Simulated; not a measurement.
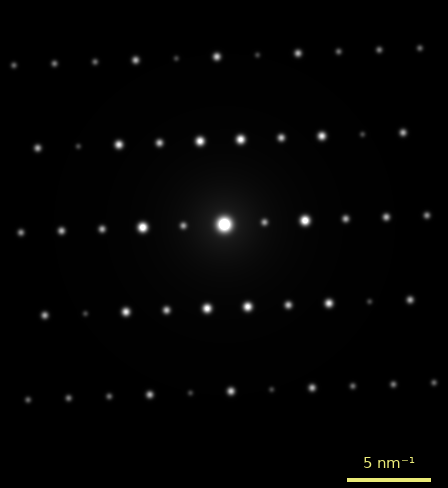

The pattern is a kinematic simulation for 80 kV electrons (no multiple scattering; isotropic B = 0.5 Å²).

**Describe the geometry of this pattern.**

The spots form a centred rectangular net whose two shortest vectors correspond to d = 4.08 Å and 1.93 Å, 76.4° apart.

**What is the point symmetry of the pattern, intensities included?**

2mm. A zero-layer kinematic pattern is always centrosymmetric (Friedel's law).

**What was simulated?**

This cannot be fixed from one zone alone; the pattern is [101] of Zn, space group Cmcm (No. 63), a = 3.11 Å, b = 8.17 Å, c = 2.57 Å. The net vectors are 0 2 0 and 1 1 -1. Structure: coordinates from a relaxation with the program, DFT PBE, scalar-relativistic, plane waves, PAW; the starting structure was generated, so it need not be a known form of this composition.

The PBE cell relaxation behind this (2 atoms in its input) took 5 min of wall time on one thread (processor not recorded). The program was a development build.
